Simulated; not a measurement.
This input was run:

```
crystal:
  lattice:
    - [6.0610850028, 0.0, 0.0]
    - [-3.0305425014, 6.7764990418, 0.0]
    - [0.0, 0.0, 24.4870986586]
  atoms:
    - { symbol: Bi, position: [0.2, 0.4, 0.3062837335] }
    - { symbol: Se, position: [0.7, 0.4, 0.3062837335] }
    - { symbol: Bi, position: [0.9, 0.8, 0.3616312382] }
    - { symbol: Se, position: [0.4, 0.8, 0.3616312382] }
    - { symbol: Bi, position: [0.6, 0.2, 0.4169787429] }
    - { symbol: Se, position: [0.1, 0.2, 0.4169787429] }
    - { symbol: Bi, position: [0.3, 0.6, 0.4723262476] }
    - { symbol: Se, position: [0.8, 0.6, 0.4723262476] }
    - { symbol: Bi, position: [0.0, 0.0, 0.5276737524] }
    - { symbol: Se, position: [0.5, 0.0, 0.5276737524] }
    - { symbol: Bi, position: [0.7, 0.4, 0.5830212571] }
    - { symbol: Se, position: [0.2, 0.4, 0.5830212571] }
    - { symbol: Bi, position: [0.4, 0.8, 0.6383687618] }
    - { symbol: Se, position: [0.9, 0.8, 0.6383687618] }
    - { symbol: Bi, position: [0.1, 0.2, 0.6937162665] }
    - { symbol: Se, position: [0.6, 0.2, 0.6937162665] }
basis:
  ecutwfc: 420
kpoints:
  mp_grid: { grid: [6, 5, 1] }
hamiltonian:
  xc: pbesol
scf:
  occupations: { method: gaussian, width: 0.1 }
output:
  forces: true
  eigenvalues: true
  write_density: true
  write_potential: true
  elf: true
  volumetric_format: npy
relax:
  adjacent_minimum: "off"
  f_tol: 0.02
  max_steps: 60
efield:
  axis: 3
  dipole_correction: true
  ramp_width: 0.04
```

Run as:
```bash
dft run input.yaml --threads 8 --pin off --max-ram 15360MiB --backend cpu --events-out ev --progress --plain --runs-dir out
```

What does the potential across the slab give for the work function?

The work function is 3.90 eV, the same on both faces. The two vacuum levels agree, so the slab has no net dipole along its normal. The outermost atoms are 9.3 Å apart, which leaves 15.2 Å of vacuum in a cell 24.5 Å high.

Spin-orbit coupling is left out, which matters for Bi.

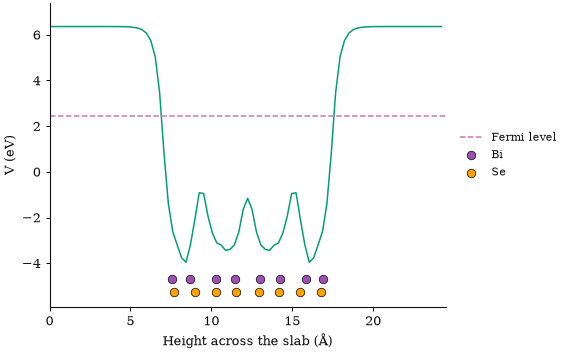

Plane-averaged electrostatic potential energy of an electron across the slab; circles at the bottom mark the heights of the atoms (positions after relaxation).

The PBEsol relaxation behind this (16 atoms in its input) took 21 min (wall time) on 8 threads of Arm Neoverse V1, with a peak memory of 5.8 GiB. The host was shared, and the program was a development build.
